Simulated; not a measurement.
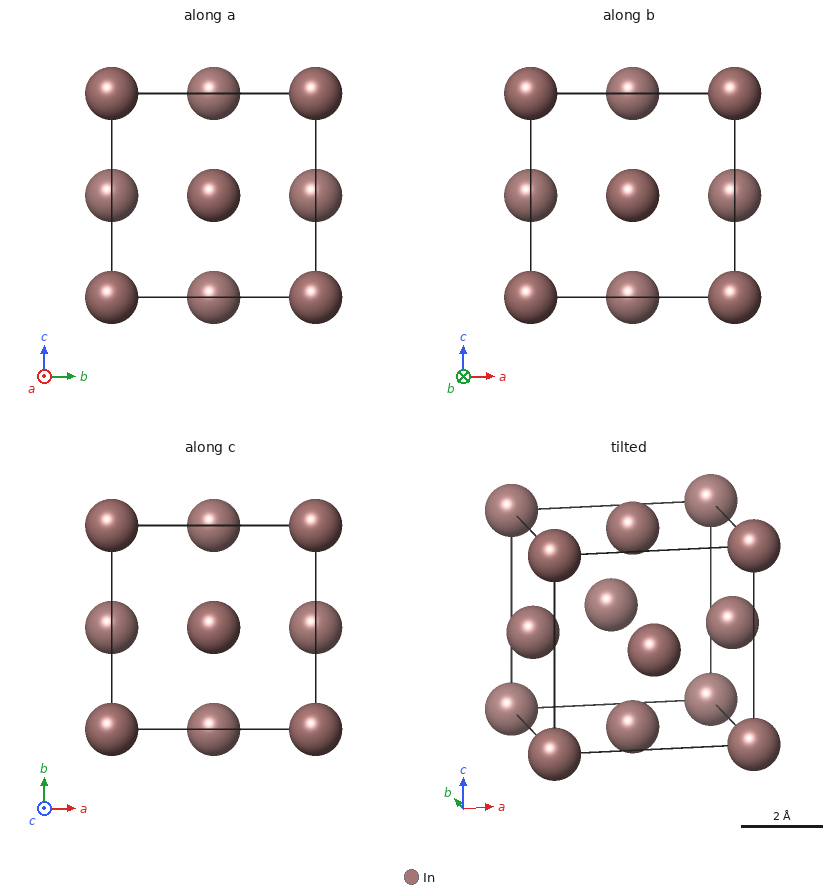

This spheres-only model is shown along the a axis, along the b axis, along the c axis and slightly off an axis. Atoms at the boundary of the conventional unit cell (the box) are drawn once for each face, edge or corner they touch.

Lattice parameters: a = 5.0566 Å, b = 5.0566 Å, c = 5.0566 Å, α = 90.000°, β = 90.000°, γ = 90.000°.

Q: Express the structure as a CIF in P1 with every atom of the cell.

A:
```cif
data_structure
_symmetry_space_group_name_H-M 'P 1'
_symmetry_Int_Tables_number 1
_cell_length_a 5.0566
_cell_length_b 5.0566
_cell_length_c 5.0566
_cell_angle_alpha 90.000
_cell_angle_beta 90.000
_cell_angle_gamma 90.000
_cell_volume 129.29
loop_
_atom_site_label
_atom_site_type_symbol
_atom_site_fract_x
_atom_site_fract_y
_atom_site_fract_z
_atom_site_occupancy
In1 In 0.0000 0.0000 0.0000 1
In2 In 0.0000 0.5000 0.5000 1
In3 In 0.5000 0.0000 0.5000 1
In4 In 0.5000 0.5000 0.0000 1
```

The structure was taken from a structure type filled with this element by a generator (whether the element takes this form wasn't checked). Earlier steps of the study may have refined or changed the cell and positions. An electronic-structure calculation with the program was run on it.

The BLYP equation of state behind this took 0.52 s (wall time) on 2 threads of Intel Xeon 6975P-C (Granite Rapids). Launch command: `dft run input.yaml --threads 2 --pin off --max-ram 5120MiB --backend cpu --events-out ev --progress --plain --runs-dir out`. The host was shared, and the program was a development build.
